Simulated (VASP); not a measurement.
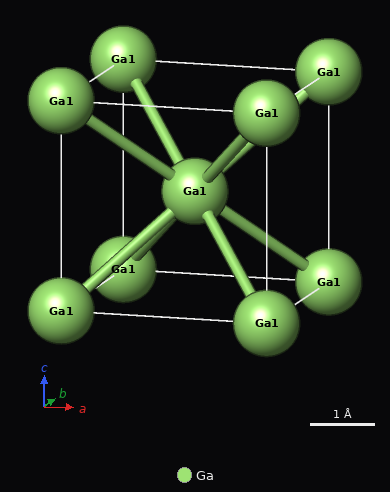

**Figure 1.** The structure as given in the input (ball-and-stick view of the cell 2 times as large as that of the calculation, set on its symmetry axes, seen slightly off an axis; atoms are numbered from 1 in the order of the input).

# Two runs on Ga

System: Ga (Im-3m, 1 atom in the cell).
Method of run 1: Kohn-Sham DFT of a periodic cell, revPBE, VASP PAW PBE potentials, recommended, no spin polarisation (VASP 6.6.1).

### INCAR, run 1
```
SYSTEM = Ga
ALGO = Fast
EDIFF = 1E-6
ENCUT = 520
GGA = RE
ISIF = 2
ISMEAR = -1
LASPH = .True.
LCHARG = .False.
LREAL = .False.
LWAVE = .False.
NBANDS = 12
NELM = 80
PREC = Accurate
SIGMA = 0.1
```

### KPOINTS, run 1
```
k-points
0
Gamma
  21 21 21
  0 0 0
```

### POSCAR, run 1
```
Ga
1.0
   -1.7012614398      1.7012614398      1.7012614398
    1.7012614398     -1.7012614398      1.7012614398
    1.7012614398      1.7012614398     -1.7012614398
Ga
1
Direct
    0.0000000000      0.0000000000      0.0000000000
```

Launched with:
```bash
cat potpaw_PBE.64/Ga_d/POTCAR > POTCAR
mpirun -np 1 vasp_std > vasp.out
```

Hardware: 1 thread of Intel Xeon (Granite Rapids), 64 GiB of memory available, shared host.

### OSZICAR and lines of OUTCAR (run 1)
```
N       E                     dE             d eps       ncg     rms          rms(c)
DAV:   1     0.459362231039E+02    0.45936E+02   -0.66721E+03  7280   0.184E+03
DAV:   2    -0.257570464321E+00   -0.46194E+02   -0.44568E+02  7288   0.268E+02
DAV:   3    -0.259156743461E+01   -0.23340E+01   -0.23276E+01  7848   0.471E+01
DAV:   4    -0.261137432521E+01   -0.19807E-01   -0.19804E-01  7996   0.474E+00
DAV:   5    -0.261158562365E+01   -0.21130E-03   -0.21130E-03  8068   0.472E-01    0.759E-01
RMM:   6    -0.259416973797E+01    0.17416E-01   -0.20368E-02  9422   0.203E+00    0.406E-01
RMM:   7    -0.258997587184E+01    0.41939E-02   -0.82114E-03 10136   0.983E-01    0.106E-01
RMM:   8    -0.258958077093E+01    0.39510E-03   -0.92373E-04  9946   0.360E-01    0.106E-02
RMM:   9    -0.258959257971E+01   -0.11809E-04   -0.99818E-05 10453   0.141E-01    0.626E-03
RMM:  10    -0.258959613092E+01   -0.35512E-05   -0.20273E-05 10438   0.553E-02    0.488E-04
RMM:  11    -0.258959608846E+01    0.42456E-07   -0.15043E-06  5720   0.144E-02
   1 F= -.25895961E+01 E0= -.25830132E+01  d E =-.131658E-01
[... from OUTCAR:]
  free energy    TOTEN  =        -2.58959609 eV
  energy without entropy =       -2.57643031  energy(sigma->0) =       -2.58301320
 E-fermi :   5.2664     XC(G=0): -10.7104     alpha+bet :-11.1358
  free  energy   TOTEN  =        -2.5895960885 eV
  energy  without entropy=       -2.5764303082  energy(sigma->0) =       -2.58301320
```

The input of run 2 differs as follows (lines with − go, lines with + come):
```diff
-ALGO = Fast
-EDIFF = 1E-6
+ALGO = Normal
+EDIFF = 1E-7
-  21 21 21
+  15 15 15
-   -1.7012614398      1.7012614398      1.7012614398
-    1.7012614398     -1.7012614398      1.7012614398
-    1.7012614398      1.7012614398     -1.7012614398
+   -1.7667579983      1.7667579983      1.7667579983
+    1.7667579983     -1.7667579983      1.7667579983
+    1.7667579983      1.7667579983     -1.7667579983
```

How does run 2 compare with run 1?

With the same functional and potentials, run 2 lies 30.2 meV per atom higher. The pressure goes from 0.21 to −3.59 GPa. The volume per atom goes from 19.70 to 22.06 Å³. The SCF takes 12 iterations against 11. The irreducible k-points go from 286 to 120. The plane waves at Γ go from 555.0 to 606.0. On the same kind of shared host run 2 took about 0.45 times as long.

### OSZICAR and lines of OUTCAR (run 2)
```
N       E                     dE             d eps       ncg     rms          rms(c)
DAV:   1     0.467903743691E+02    0.46790E+02   -0.67592E+03  3012   0.180E+03
DAV:   2    -0.887601274731E-01   -0.46879E+02   -0.45493E+02  3060   0.269E+02
DAV:   3    -0.255348312554E+01   -0.24647E+01   -0.24598E+01  3344   0.480E+01
DAV:   4    -0.257631499842E+01   -0.22832E-01   -0.22829E-01  3368   0.510E+00
DAV:   5    -0.257658373860E+01   -0.26874E-03   -0.26873E-03  3388   0.526E-01    0.663E-01
DAV:   6    -0.256305733859E+01    0.13526E-01   -0.21563E-02  3528   0.270E+00    0.362E-01
DAV:   7    -0.255972726857E+01    0.33301E-02   -0.53708E-03  4520   0.112E+00    0.993E-02
DAV:   8    -0.255942006341E+01    0.30721E-03   -0.52315E-04  3544   0.397E-01    0.818E-03
DAV:   9    -0.255942753583E+01   -0.74724E-05   -0.62582E-06  4144   0.311E-02    0.330E-03
DAV:  10    -0.255942913799E+01   -0.16022E-05   -0.78625E-07  3324   0.801E-03    0.316E-04
DAV:  11    -0.255942903237E+01    0.10563E-06   -0.52512E-09  2284   0.967E-04    0.122E-04
DAV:  12    -0.255942896559E+01    0.66776E-07   -0.18071E-09  1652   0.609E-04
   1 F= -.25594290E+01 E0= -.25514211E+01  d E =-.160158E-01
[... from OUTCAR:]
  free energy    TOTEN  =        -2.55942897 eV
  energy without entropy =       -2.54341319  energy(sigma->0) =       -2.55142108
 E-fermi :   4.3166     XC(G=0): -10.1685     alpha+bet : -9.9427
  free  energy   TOTEN  =        -2.5594289656 eV
  energy  without entropy=       -2.5434131861  energy(sigma->0) =       -2.55142108
```

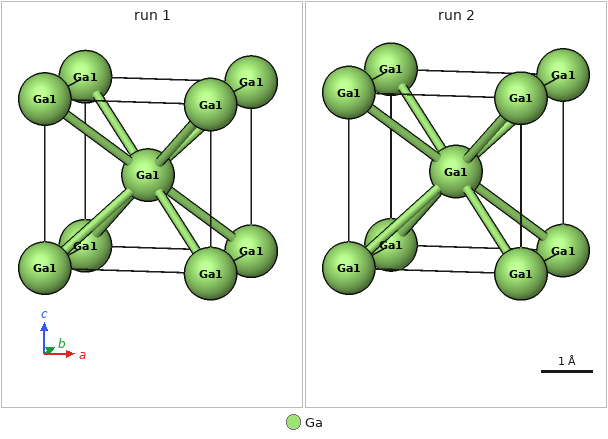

**Figure 2.** The two input geometries at one scale (ball-and-stick view of the cell 2 times as large as that of the calculation, set on its symmetry axes, seen slightly off an axis). No atom moves by more than 0.005 Å relative to the cell. The drawn cell changes as follows: a = b = c 3.403 → 3.534 Å (+3.8 %); the volume changes by +12.0 %. Among the contacts that change: Ga1–Ga1 2.947 → 3.060 Å.

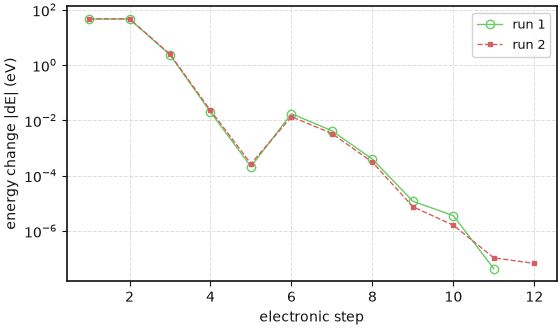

**Figure 3.** Convergence of the two runs: energy change |dE| against the electronic step. Run 1 takes 11 steps in all, and run 2 takes 12.

### The two runs side by side

| quantity | run 1 | run 2 |
| --- | --- | --- |
| outcome | converged | converged |
| free energy per atom (eV) | −2.5896 | −2.5594 |
| energy per atom, smearing taken to zero (eV) | −2.5830 | −2.5514 |
| gap on the mesh (eV) | 0.00 | 0.00 |
| pressure (GPa) | 0.21 | −3.59 |
| volume per atom (Å³) | 19.70 | 22.06 |
| largest force (eV/Å) | 0.000 | 0.000 |
| SCF iterations | 11 | 12 |
| irreducible k-points | 286 | 120 |
| plane waves at Γ | 555 | 606 |

Of two timed runs behind this (revPBE single point), the shorter took 7.8 s of wall time and the longer 18 s, on one MPI rank of Intel Xeon 6975P-C (Granite Rapids). The machines were shared with other jobs.
